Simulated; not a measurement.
**zigzag SiC nanoribbon (N = 2, H edges): bands by functional and under strain**

Wanted: the relaxed geometry and the bands of the zigzag SiC nanoribbon (N = 2, H edges).

Calculated with an electronic-structure code; DFT PBE, plane waves, PAW; relaxation of a wire's period, in the first sound run; inputs show where later runs differ.

## Step 1: Starting point

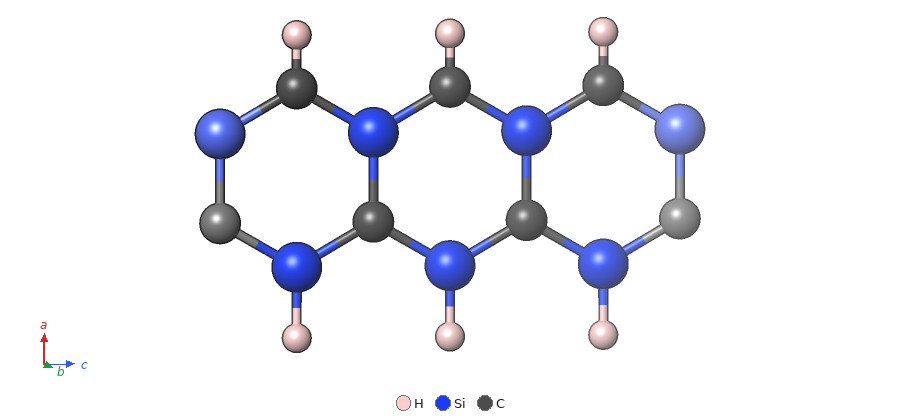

Start, viewed from the side, with the c axis across the page; hydrogen pink, silicon blue, carbon dark grey. 1×1×2 cells are drawn. Some periodic images of atoms are drawn too.

The cell holds 6 atoms: 2 H, 2 Si and 2 C. Cell: a = 13.070 Å, b = 7.000 Å, c = 3.100 Å, α = 90.0°, β = 90.0°, γ = 90.0°. Vacuum lies along a and b. The structure's axis is c.

## Step 2: Relaxing the period

Band widths follow the bond lengths, so the wire is relaxed first. The atoms and the third cell vector are free; the box across stays fixed as vacuum. Moments are seeded so that a magnetic state can form if it lies lower. A Fermi-Dirac smearing is set since the result may be a metal. The pressure printed is a third of the stress's trace over the whole box, vacuum included; only the stress along the axis is relaxed.

File input.yaml:

```yaml
crystal:
  lattice:
    - [13.07, 0.0, 0.0]
    - [0.0, 7.0, 0.0]
    - [0.0, 0.0, 3.1003709455]
  atoms:
    - { symbol: H, position: [0.267788829, 0.5, 0.0] }
    - { symbol: Si, position: [0.376434583, 0.5, 0.0], spin: 0.5 }
    - { symbol: C, position: [0.6503443, 0.5, 0.0], spin: -0.5 }
    - { symbol: H, position: [0.732211171, 0.5, 0.0] }
    - { symbol: C, position: [0.444912012, 0.5, 0.5] }
    - { symbol: Si, position: [0.581866871, 0.5, 0.5] }
magnetization:
  spin_polarized: true
kpoints:
  mp_grid: { grid: [1, 1, 26] }
scf:
  occupations: { method: fermi_dirac, width: 0.05 }
hamiltonian:
  xc: pbe
relax:
  cell: { fix: [a, b, alpha, beta, gamma] }
  max_steps: 60
```

Run with:

```sh
dft run input.yaml --threads 8 --pin off --max-ram 16384MiB --backend cpu --events-out ev --progress --plain --runs-dir out
```

Numbers of over 12 decimals in the logs are rounded to 6 here.

What it wrote:

```text
Engine: dft, x86_64-unknown-linux-gnu
Pseudopotentials: kind: paw
Pseudopotential: H, paw, valence charge 1, recommended cutoff 420 eV (normal), H.paw
Pseudopotential: Si, paw, valence charge 4, recommended cutoff 420 eV (normal), Si.paw
Pseudopotential: C, paw, valence charge 4, recommended cutoff 420 eV (normal), C.paw
Functional definition: PBE
  parameter kappa = 0.804
  parameter beta = 0.066725
  exchange = pbe_x(kappa = kappa, mu = beta*pi^2/3)
  correlation = pbe_c(beta = beta)
Crystal: 6 atoms, lattice volume = 283.653 Å³
Basis set: ecut = 420 eV, 5551 PW (Γ), exchange–correlation on 180×96×48 points (8 copies of the dense FFT grid, shifted against one another)
Bands: 16, of which v1, the nominal top of the filled ones, is band 9 counted from 1 (8 counted from 0)
Symmetry: 4 space group operations
Space group: Pmm2 (ITA 25), of the structure as read, at distance tolerance 6.6e-5 Å
Magnetic group: BNS 25.57 (UNI 155), of the structure as read, at distance tolerance 6.6e-5 Å
k-points: 14 of 26
Non-local potential: H, projectors of the file, l = 0: 2, l = 1: 1
Non-local potential: Si, projectors of the file, l = 0: 2, l = 1: 2, l = 2: 2
Non-local potential: C, projectors of the file, l = 0: 2, l = 1: 2, l = 2: 1
PAW form: soft (Blöchl's): semilocal exchange-correlation on the pseudo side does not see the compensation charge
PAW one-centre angular grid: H, 110 points (default); XC on 64 Gauss nodes
PAW one-centre angular grid: Si, 110 points (default); XC on 64 Gauss nodes
PAW one-centre angular grid: C, 110 points (default); XC on 64 Gauss nodes
Initial density: superposition of atomic densities (neutral atoms: chi_scale 0, normalization atom)
Starting moments: Σ|m| = 1 μB on 2 of 6 sites
Starting magnetic order: compensated ferrimagnet; no operation exchanges its spin sublattices
Initial wavefunctions: pseudopotential atomic-orbital guess
Functional: x = pbe(κ = 0.804, μ = 0.219515), c = pbe(β = 0.066725)
SCF iter   1: F=—  HF=-1809.723691 eV  |F-HF|=—  |Δ(HF+E_count)|=         —  Δρ=3.93e-2 (↑3.93e-2 ↓3.43e-2)  dr2=2.28e1  dr2_m=8.20e-2  M=0.000 μB ∫|m|=0.182 μB  β_m=0.30  ethr=3.10e-3  ⟨swp⟩=9.1  Hψ=3513  notcnv=0  defer=1
preconditioner: auto → Resta (q_TF=auto, 1.723 Å⁻¹)  ε∞=1.6  [insulator: Δε(μ)=3.897 eV  Ē_g=12.482 eV  σ=0.050 eV  W_gap=1.00  n_scr=20 (ndim 8)  ℏωp=9.4 eV  f_vac=0.548  D(μ)=0.00/eV (n_scr^D=0)  ε∞_Penn≈1.6  vacuum switching on, ρ_ref=1.1e-2 e/Å³]
spin=Collinear: Resta preconditioning applied to the charge; magnetization (m = ρ↑ − ρ↓) channel mixes plain (no charge-response kernel on spin).
SCF iter   2: F=—  HF=-1803.990492 eV  |F-HF|=—  |Δ(HF+E_count)|=    5.73e0  Δρ=1.57e-2 (↑1.57e-2 ↓1.43e-2)  dr2=2.60e0  dr2_m=3.90e-2  M=-0.000 μB ∫|m|=0.192 μB  β_m=0.30  ethr=3.10e-3  ⟨swp⟩=4.2  Hψ=1354  notcnv=0  defer=76
SCF iter   3: F=—  HF=-1803.379719 eV  |F-HF|=—  |Δ(HF+E_count)|=   6.11e-1  Δρ=9.21e-3 (↑8.37e-3 ↓9.21e-3)  dr2=6.75e-1  dr2_m=1.50e-2  M=-0.000 μB ∫|m|=0.249 μB  β_m=0.30  ethr=3.10e-3  ⟨swp⟩=3.4  Hψ=1166  notcnv=0  defer=44
SCF iter   4: F=—  HF=-1803.402668 eV  |F-HF|=—  |Δ(HF+E_count)|=   2.29e-2  Δρ=6.36e-3 (↑6.36e-3 ↓2.74e-3)  dr2=7.94e-1  dr2_m=1.40e-2  M=-0.000 μB ∫|m|=0.132 μB  β_m=0.30  ethr=3.10e-3  ⟨swp⟩=4.0  Hψ=1280  notcnv=0  defer=44
SCF iter   5: F=—  HF=-1803.263892 eV  |F-HF|=—  |Δ(HF+E_count)|=   1.39e-1  Δρ=3.48e-3 (↑3.48e-3 ↓1.33e-3)  dr2=2.15e-1  dr2_m=7.64e-3  M=0.000 μB ∫|m|=0.114 μB  β_m=0.30  ethr=3.10e-3  ⟨swp⟩=1.1  Hψ=677  notcnv=0  defer=44
SCF iter   6: F=—  HF=-1803.220950 eV  |F-HF|=—  |Δ(HF+E_count)|=   4.29e-2  Δρ=1.43e-3 (↑1.43e-3 ↓1.27e-3)  dr2=7.89e-3  dr2_m=3.85e-3  M=0.000 μB ∫|m|=0.108 μB  β_m=0.30  ethr=1.19e-3  ⟨swp⟩=3.6  Hψ=692  notcnv=0  defer=46
SCF iter   7: F=—  HF=-1803.222918 eV  |F-HF|=—  |Δ(HF+E_count)|=   1.97e-3  Δρ=1.05e-3 (↑1.05e-3 ↓8.60e-4)  dr2=1.03e-3  dr2_m=2.21e-3  M=0.000 μB ∫|m|=0.095 μB  β_m=0.30  ethr=4.38e-5  ⟨swp⟩=2.4  Hψ=895  notcnv=0  defer=44
SCF iter   8: F=—  HF=-1803.224078 eV  |F-HF|=—  |Δ(HF+E_count)|=   1.16e-3  Δρ=7.91e-4 (↑6.67e-4 ↓7.91e-4)  dr2=4.75e-4  dr2_m=1.33e-3  M=0.000 μB ∫|m|=0.083 μB  β_m=0.30  ethr=5.71e-6  ⟨swp⟩=2.3  Hψ=620  notcnv=0  defer=44
Mixer restart at iter 8: flushing history
spin-set hold released at iteration 8 (site moments contracting): the magnetisation degrees of freedom join the quasi-Newton model from the next iteration; the mixer history was flushed
SCF iter   9: F=—  HF=-1803.224780 eV  |F-HF|=—  |Δ(HF+E_count)|=   7.02e-4  Δρ=6.22e-4 (↑6.22e-4 ↓5.57e-4)  dr2=1.16e-4  dr2_m=8.82e-4  M=0.000 μB ∫|m|=0.070 μB  β_m=0.56  ethr=2.64e-6  ⟨swp⟩=2.2  Hψ=570  notcnv=0  defer=44
SCF iter  10: F=—  HF=-1803.225736 eV  |F-HF|=—  |Δ(HF+E_count)|=   9.56e-4  Δρ=4.38e-4 (↑2.75e-4 ↓4.38e-4)  dr2=2.41e-4  dr2_m=3.25e-4  M=0.000 μB ∫|m|=0.050 μB  β_m=0.74  ethr=6.46e-7  ⟨swp⟩=2.6  Hψ=696  notcnv=0  defer=44
SCF iter  11: F=—  HF=-1803.226357 eV  |F-HF|=—  |Δ(HF+E_count)|=   6.21e-4  Δρ=1.23e-4 (↑1.23e-4 ↓8.22e-5)  dr2=3.95e-5  dr2_m=2.34e-5  M=0.000 μB ∫|m|=0.017 μB  β_m=0.75  ethr=6.46e-7  ⟨swp⟩=3.0  Hψ=808  notcnv=0  defer=44
SCF iter  12: F=—  HF=-1803.226437 eV  |F-HF|=—  |Δ(HF+E_count)|=   7.99e-5  Δρ=5.90e-5 (↑5.89e-5 ↓5.90e-5)  dr2=1.39e-5  dr2_m=7.58e-6  M=0.000 μB ∫|m|=0.009 μB  β_m=0.80  ethr=2.20e-7  ⟨swp⟩=2.1  Hψ=668  notcnv=0  defer=44
SCF iter  13: F=—  HF=-1803.226458 eV  |F-HF|=—  |Δ(HF+E_count)|=   2.08e-5  Δρ=4.18e-5 (↑2.13e-5 ↓4.18e-5)  dr2=1.13e-5  dr2_m=1.30e-6  M=0.000 μB ∫|m|=0.004 μB  β_m=0.63  ethr=7.71e-8  ⟨swp⟩=2.1  Hψ=680  notcnv=0  defer=44
SCF iter  14: F=—  HF=-1803.226459 eV  |F-HF|=—  |Δ(HF+E_count)|=   1.12e-6  Δρ=8.66e-6 (↑8.66e-6 ↓8.65e-6)  dr2=1.30e-7  dr2_m=1.85e-7  M=0.000 μB ∫|m|=0.001 μB  β_m=0.77  ethr=6.26e-8  ⟨swp⟩=2.5  Hψ=668  notcnv=0  defer=44
SCF iter  15: F=—  HF=-1803.226460 eV  |F-HF|=—  |Δ(HF+E_count)|=   6.50e-7  Δρ=3.03e-6 (↑2.14e-6 ↓3.03e-6)  dr2=1.09e-8  dr2_m=1.62e-8  M=0.000 μB ∫|m|=0.000 μB  β_m=0.82  ethr=5.56e-10  ⟨swp⟩=5.0  Hψ=1519  notcnv=0
SCF iter  16: F=—  HF=-1803.226460 eV  |F-HF|=—  |Δ(HF+E_count)|=   4.84e-8  Δρ=8.48e-7 (↑8.48e-7 ↓4.75e-7)  dr2=1.87e-9  dr2_m=9.67e-10  M=0.000 μB ∫|m|=0.000 μB  β_m=0.82  ethr=6.05e-11  ⟨swp⟩=4.0  Hψ=1308  notcnv=0
SCF iter  17: F=—  HF=-1803.226460 eV  |F-HF|=—  |Δ(HF+E_count)|=   1.56e-9  Δρ=1.93e-7 (↑1.81e-7 ↓1.93e-7)  dr2=2.55e-11  dr2_m=8.66e-11  M=0.000 μB ∫|m|=0.000 μB  β_m=0.91  ethr=1.04e-11  ⟨swp⟩=3.3  Hψ=1083  notcnv=0
[...]
the starting moments were not kept: the SCF closed with an absolute magnetisation of 1.1e-5 μB, where they sum to 1 μB in size (2 sites). That is at most 0.1 of that sum. Measured as dr2_m measures the in/out step, that magnetisation stands 1.3e-11 eV from none, at or under the dr2_threshold of 6.0e-7 eV: it is no larger than a step whose dr2_m would equal this threshold.
SCF 3 converged in 9 iterations: F = -1803.389216 eV  dr2 = 5.31e-11
  greatest PAW one-centre occupation: 0.653 electrons in one spin orbital (limit 2), on the C atom at site 2 (counted from 0), in its partial waves of l = 0
relax step   3: F+E_penalty+E_count = -1803.38921587 eV  Δ(F+E_penalty+E_count) = -3.530e-2 eV  max|allowed force component| = 9.593e-2 eV/Å  Δτ_max = 0.0250 Å  P = +0.156 GPa  Ω = 284.782 Å³  energy of the carried Pulay correction = -3.892e-4 eV  fix = [a, b, alpha, beta, gamma]  reactions: a +0.020, b +0.250 GPa  (9 SCF iters, dr2 threshold 6.00e-7 eV, accepted)
[...]
relax step   4: F+E_penalty+E_count = -1803.38967447 eV  Δ(F+E_penalty+E_count) = -4.586e-4 eV  max|allowed force component| = 8.019e-3 eV/Å  Δτ_max = 0.0046 Å  P = +0.085 GPa  Ω = 285.322 Å³  energy of the carried Pulay correction = -5.748e-4 eV  fix = [a, b, alpha, beta, gamma]  reactions: a +0.013, b +0.249 GPa  (8 SCF iters, dr2 threshold 5.75e-7 eV, accepted)
Initial wavefunctions: pseudopotential atomic-orbital guess (no wavefunctions were taken with the density)
iter 1 solved again at ethr=2.72e-6 eV; its pass at ethr=3.10e-3 eV (dr2=4.90e-4 eV) is discarded
SCF iter   1: F=—  HF=-1803.390018 eV  |F-HF|=—  |Δ(HF+E_count)|=         —  Δρ=1.34e-5 (↑1.34e-5 ↓1.34e-5)  dr2=1.18e-7  dr2_m=2.73e-11  M=-0.000 μB ∫|m|=0.000 μB  β_m=0.30  ethr=2.72e-6  ⟨swp⟩=3.2  Hψ=4606  notcnv=0
eigensolver tolerance schedule: the retry pair's looser diagonalisation over-reported the residual by 4136.31 of it (diagonalisation noise at an unbounded share of the residual, at the tolerance the schedule requests for it); recorded, not acted on — ethr = c·dr2/N_el stays at c = 1.0e-1
preconditioner: auto → Resta (q_TF=auto, 1.721 Å⁻¹)  ε∞=1.8  [insulator: Δε(μ)=0.957 eV  Ē_g=10.320 eV  σ=0.050 eV  W_gap=1.00  n_scr=20 (ndim 8)  ℏωp=9.3 eV  f_vac=0.619  D(μ)=0.00/eV (n_scr^D=0)  ε∞_Penn≈1.8  vacuum switching on, ρ_ref=7.7e-3 e/Å³]
spin=Collinear: Resta preconditioning applied to the charge; magnetization (m = ρ↑ − ρ↓) channel mixes plain (no charge-response kernel on spin).
SCF iter   2: F=—  HF=-1803.390123 eV  |F-HF|=—  |Δ(HF+E_count)|=   1.05e-4  Δρ=9.35e-6 (↑9.34e-6 ↓9.35e-6)  dr2=4.96e-8  dr2_m=1.81e-11  M=-0.000 μB ∫|m|=0.000 μB  β_m=0.51  ethr=6.58e-10  ⟨swp⟩=3.7  Hψ=978  notcnv=0
SCF iter   3: F=—  HF=-1803.390261 eV  |F-HF|=—  |Δ(HF+E_count)|=   1.38e-4  Δρ=2.67e-6 (↑2.67e-6 ↓2.67e-6)  dr2=9.28e-9  dr2_m=4.92e-12  M=-0.000 μB ∫|m|=0.000 μB  β_m=0.51  ethr=2.76e-10  ⟨swp⟩=2.3  Hψ=712  notcnv=0
SCF iter   4: F=—  HF=-1803.390280 eV  |F-HF|=—  |Δ(HF+E_count)|=   1.88e-5  Δρ=7.32e-7 (↑7.32e-7 ↓7.30e-7)  dr2=1.62e-9  dr2_m=1.85e-12  M=-0.000 μB ∫|m|=0.000 μB  β_m=0.59  ethr=5.16e-11  ⟨swp⟩=2.5  Hψ=723  notcnv=0
SCF iter   5: F=—  HF=-1803.390291 eV  |F-HF|=—  |Δ(HF+E_count)|=   1.10e-5  Δρ=2.23e-7 (↑2.22e-7 ↓2.23e-7)  dr2=5.48e-10  dr2_m=6.64e-13  M=-0.000 μB ∫|m|=0.000 μB  β_m=0.60  ethr=8.98e-12  ⟨swp⟩=3.1  Hψ=838  notcnv=0
SCF iter   6: F=—  HF=-1803.390291 eV  |F-HF|=—  |Δ(HF+E_count)|=   7.58e-8  Δρ=8.71e-8 (↑8.71e-8 ↓8.44e-8)  dr2=6.41e-11  dr2_m=2.67e-13  M=-0.000 μB ∫|m|=0.000 μB  β_m=0.68  ethr=3.04e-12  ⟨swp⟩=2.0  Hψ=682  notcnv=0
SCF iter   7: F=-1803.390291 eV  HF=-1803.390291 eV  |F-HF|=1.13e-10  |Δ(HF+E_count)|=  7.14e-11  Δρ=2.57e-8 (↑1.85e-8 ↓2.57e-8)  dr2=7.16e-12  dr2_m=5.71e-14  M=-0.000 μB ∫|m|=0.000 μB  ethr=1.00e-12  ⟨swp⟩=5.0  Hψ=1355  notcnv=0
the starting moments were not kept: the SCF closed with an absolute magnetisation of 6.3e-7 μB, where they sum to 1 μB in size (2 sites). That is at most 0.1 of that sum. Measured as dr2_m measures the in/out step, that magnetisation stands 4.4e-14 eV from none, at or under the dr2_threshold of 6.0e-11 eV: it is no larger than a step whose dr2_m would equal this threshold.
SCF 5 converged in 7 iterations: F = -1803.390291 eV  dr2 = 7.16e-12
relax step   5: F+E_penalty+E_count = -1803.39029101 eV  Δ(F+E_penalty+E_count) = -6.165e-4 eV  max|allowed force component| = 8.336e-3 eV/Å  Δτ_max = 0.0000 Å  P = +0.086 GPa  Ω = 285.322 Å³  fix = [a, b, alpha, beta, gamma]  reactions: a +0.011, b +0.250 GPa  stress off target by 2.22e-3 GPa on what of the cell is left free  SCF on the basis re-selected at this cell (its energy is not comparable with the rows above)  (7 SCF iters)
basis re-selected at this cell: Δ(F+E_penalty+E_count) = -6.165e-4 eV, ΔP = +0.001 GPa vs the last step (what re-selecting the basis moved, of the pressure what is left beyond the Pulay correction that the steps carried, after the strain that the cell walked since its last selection, with what the two solves' SCF thresholds leave and, on support functions, any second-order correction that the steps lacked; it is no m [...]
SCF converged after 7 iterations
Magnetization: -0.0000 μB (9.0000 up, 9.0000 down)
Absolute magnetization: 0.0000 μB (∫|ρ↑−ρ↓|, with the PAW one-centre terms)
Spin contamination: 0.0000 ħ² per cell (⟨S²⟩ above its minimum at these occupations)
Per-site moments (μB) at R_I (Å): [(1.7477037866244535e-8, 0.616209), (-1.585787132112797e-8, 0.616209), (4.0446864811511934e-8, 0.451030), (-6.1162683134851255e-9, 0.451030), (8.929677835752964e-8, 0.729274), (-2.203730125974303e-8, 0.724470)]
Free energy (F): -1803.390291 eV
Harris-Foulkes:  -1803.390291 eV  (|F-HF|=1.13e-10)
Internal energy: -1803.390274 eV  (E = F + TS)
E sigma→0 (E₀):  -1803.390283 eV
Entropy (-TS):   -0.000017 eV (-0.003 meV/atom)
Fermi energy:    -1.603929 eV
--- Per-component energies (eV) ---
  E_band       = -147.529354
  E_kinetic    = 288.337773
  E_local      = -1967.352408  (includes V_loc(G=0)·N_el)
  E_nonlocal   = 109.124619
  E_hartree    = 838.129812
  E_xc         = -223.575836
  E_vxc        = -234.239780  (∫ρ·V_xc dr)
  E_paw        = -1225.222159  (= ΣΔE_a)
  E_vpaw       = -19.656596  (= ΣTr[D̂ρ^β])
  E_aug_tail   = -0.002515  (compensation charges beyond the density's cutoff)
  E_ewald      = 377.170441
  E_smearing   = -0.000017  (= −TS)
  E_closure    = 0.000000  (closes the sum)
  Σ components = -1803.390291   (vs F -1803.390291, Δ=0.00e0)
--- Forces (eV/Å), atoms counted from 1 ---
  atom   1  H     -0.00567134    -0.00000000     0.00000000
  atom   2  Si     0.00093224    -0.00000000    -0.00000000
  atom   3  C      0.00833551    -0.00000000    -0.00000000
  atom   4  H     -0.00034178    -0.00000000     0.00000000
  atom   5  C     -0.00449830    -0.00000000     0.00000000
  atom   6  Si     0.00123976    -0.00000000    -0.00000000
  max |Σ_I F_I| component: 3.92e-6 eV/Å
--- Stress (GPa, compression-positive) ---
        0.011458      -0.000000      -0.000000
       -0.000000       0.250176       0.000000
       -0.000000       0.000000      -0.002216
  P = ⅓ Tr σ = 0.0865 GPa (0.865 kbar)
--- Relaxed structure (4 steps of the walk, 4 accepted, 1 SCFs on fresh bases) ---
  F+E_penalty+E_count = -1803.39029101 eV   max|allowed force component| = 8.336e-3 eV/Å   (the final SCF, on the basis selected at the relaxed cell)
  cell:  # Å, volume = 285.3219 Å³
    - [13.07, 0, 0]
    - [0, 7.0, 0]
    - [0, 0, 3.118613]
  atoms:
    - { symbol: H, position: [0.266161, 0.500000, 3.810131075583644e-19] }
    - { symbol: Si, position: [0.380456, 0.500000, -9.410796124238004e-19] }
    - { symbol: C, position: [0.646971, 0.500000, 7.89334563287884e-19] }
    - { symbol: H, position: [0.730629, 0.500000, 3.70276668877922e-19] }
    - { symbol: C, position: [0.444203, 0.500000, 0.500000] }
    - { symbol: Si, position: [0.585138, 0.500000, 0.500000] }
```

Run time: 7.5 s. Hardware: 8 threads of Intel Xeon Platinum 8559C (Emerald Rapids), shared host; peak memory 0.75 GiB; 51 s of CPU time.

The steps of the relaxation:

```csv
step,energy less that of the first step (eV),largest force component (eV/Å),pressure (GPa),volume (Å³)
1,0.0000,2.3318,0.20,283.65
2,-0.1275,1.2242,0.02,285.63
3,-0.1628,0.0959,0.16,284.78
4,-0.1632,0.0080,0.09,285.32
5*,-0.1638,0.0083,0.09,285.32
```

Relaxation steps marked * repeat the geometry before them on a plane-wave basis chosen anew for their cell, so energy and pressure can jump there.

The run keeps the 4 symmetry operations that it works with, so distortions that break them were not tested.

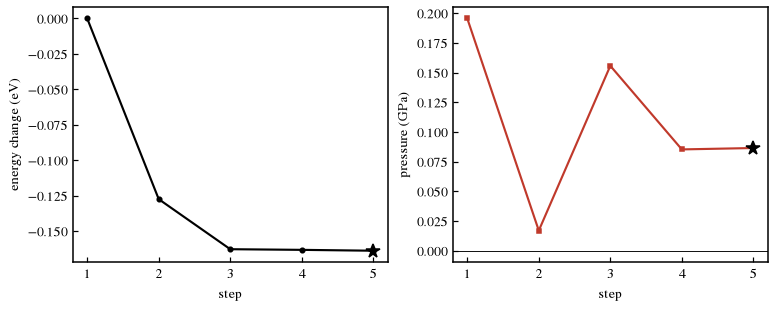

Energy and pressure along the relaxation. Stars mark steps on a basis chosen anew.

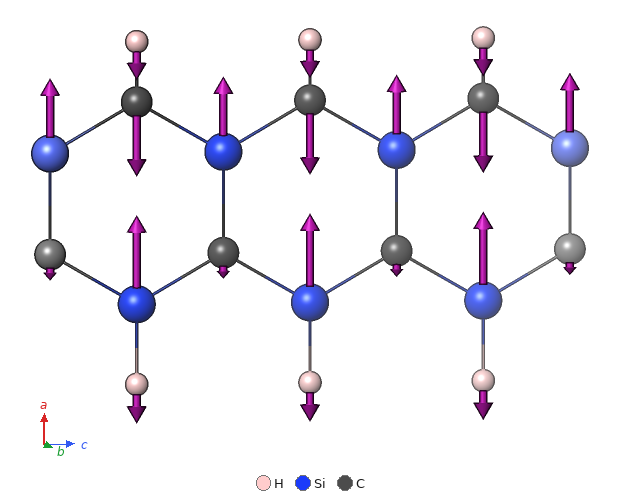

Displacements in the relaxation, exaggerated, measured against the changing cell; the longest in the cell stands for 0.05 Å. 1×1×2 cells are drawn. Some periodic images of atoms are drawn too.

```csv
cell as run,before,after,change
c (Å),3.100,3.119,+0.6 %
```

The atoms that moved most (Å, along periodic axes as changes of fractional coordinates times the final cell, across vacuum about the mean position):

```csv
atom,dx,dy,dz,length
Si2,0.053,0.000,0.000,0.053
C3,-0.044,0.000,0.000,0.044
Si6,0.043,0.000,0.000,0.043
H1,-0.021,0.000,0.000,0.021
H4,-0.021,0.000,0.000,0.021
C5,-0.009,0.000,0.000,0.009
```

Final coordinates:

```xyz
6
Lattice="13.0700 0.0000 0.0000 0.0000 7.0000 0.0000 0.0000 0.0000 3.1186" Properties=species:S:1:pos:R:3
H     3.4787    3.5000    0.0000
Si    4.9726    3.5000    0.0000
C     8.4559    3.5000    0.0000
H     9.5493    3.5000    0.0000
C     5.8057    3.5000    1.5593
Si    7.6478    3.5000    1.5593
```

This step gave:

```
cell length along the wire : 3.119 Å
```

The cell's length comes to 3.119 Å with no moment.

(Continued in part 2 of 3.)

[Logs are printed without paths, hosts, clocks, repeated set-up lines and the standing remarks that a program may print on its own settings, such as how far it seeks lower states.]

[Hosts, paths, dates, database ids (printed as entryN), source tags and the programs' standing remarks are cut or masked in the printed files.]
